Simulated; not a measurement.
# Nb2PdS5: what the fields show

```
Nb Pd S
1.0
    12.56105    0.00000   -0.15530
     0.00000    3.30319    0.00000
    -4.58749    0.00000   15.07517
Nb Pd S
8 4 20
Direct
  0.43045 0.00000 0.81820
  0.93045 0.50000 0.81820
  0.06955 0.50000 0.18180
  0.56955 0.00000 0.18180
  0.35519 0.50000 0.62431
  0.85519 0.00000 0.62431
  0.14481 0.00000 0.37569
  0.64481 0.50000 0.37569
  0.00000 0.00000 0.00000
  0.50000 0.50000 0.00000
  0.00000 0.00000 0.50000
  0.50000 0.50000 0.50000
  0.14665 0.50000 0.50352
  0.64665 0.00000 0.50352
  0.35335 0.00000 0.49648
  0.85335 0.50000 0.49648
  0.25673 0.00000 0.69165
  0.75673 0.50000 0.69165
  0.24327 0.50000 0.30835
  0.74327 0.00000 0.30835
  0.33088 0.50000 0.88344
  0.83088 0.00000 0.88344
  0.16912 0.00000 0.11656
  0.66912 0.50000 0.11656
  0.07920 0.00000 0.88271
  0.57920 0.50000 0.88271
  0.42080 0.50000 0.11729
  0.92080 0.00000 0.11729
  0.00574 0.50000 0.69057
  0.50574 0.00000 0.69057
  0.49426 0.00000 0.30943
  0.99426 0.50000 0.30943
```

Space group C2/m; a generated structure, not necessarily the stable one.

Computed with DFT PBE, scalar-relativistic, plane waves, PAW.

Core electrons are frozen (PAW), and the valence fields are smoothed inside the atomic spheres.

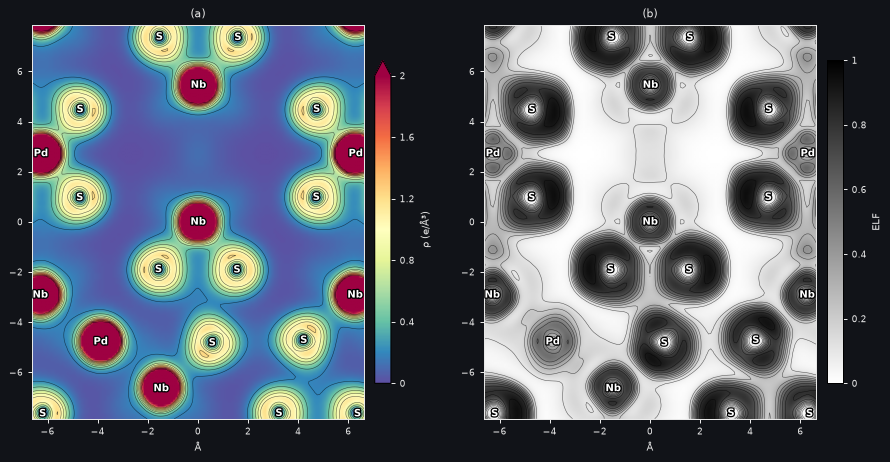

Figure 1. (a) valence electron density; (b) electron localisation function on the (010) plane of the conventional cell.

### Describe what can be read from this map.

The section cuts through Nb, Pd and S sites.
Pd–S (2.35 Å): ρ is about 0.61 e/Å³ halfway; the ELF peaks at about 0.80 in the valence shell of S, 0.8 Å from its nucleus, and is about 0.40 at the midpoint.
Nb–S (2.47 Å): ρ is about 0.53 e/Å³ halfway; the ELF peaks at about 0.85 in the valence shell of S, 0.8 Å from its nucleus, and is about 0.45 at the midpoint.
Nb–S (2.73 Å): ρ at the midpoint is about 0.31 e/Å³; the ELF peaks at about 0.90 in the valence shell of S, 0.8 Å from its nucleus, and is about 0.35 at the midpoint.
Between the atoms the lowest density in this plane is 0.005 e/Å³.
The features right at Nb and Pd lie inside the PAW spheres, where the map follows smoothed inner orbitals and isn't to be read closely.

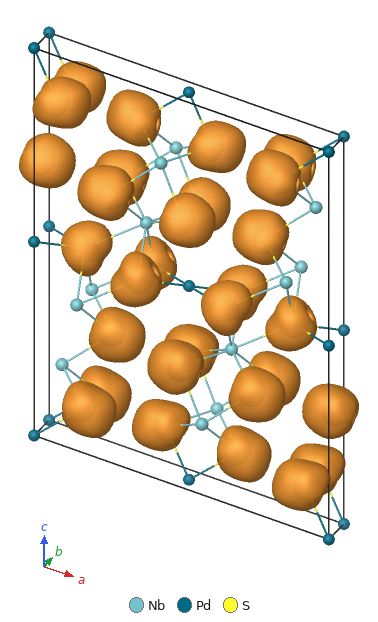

Figure 2. Isosurface of the electron localisation function at 0.75 (orange), seen slightly off an axis. Core shells and regions of very low density are left out. Sticks mark near contacts.

### Identify the bonds, lone pairs and shells in this picture.

The surface consists of 20 regions wrapped around S (the valence shell of each), counted in one cell of 32 atoms. Regions shared between cells count once.

### Metal or insulator at this level of theory?

It has no gap at the Fermi level in this calculation; for some compounds with open d or f shells that is a failure of the functional, or of the magnetic order tried, and not a property.

Timing: a run of the PBE cell relaxation behind this (16 atoms in its input) needed 2.5 min (wall time) on 8 threads of AMD EPYC 9R14 (Zen 4), with a peak memory of 3.6 GiB. Launch command: `dft run input.yaml --threads 8 --pin off --max-ram 22528MiB --backend cpu --events-out ev --progress --plain --runs-dir out`. The host was shared with other jobs. The program was a development build.
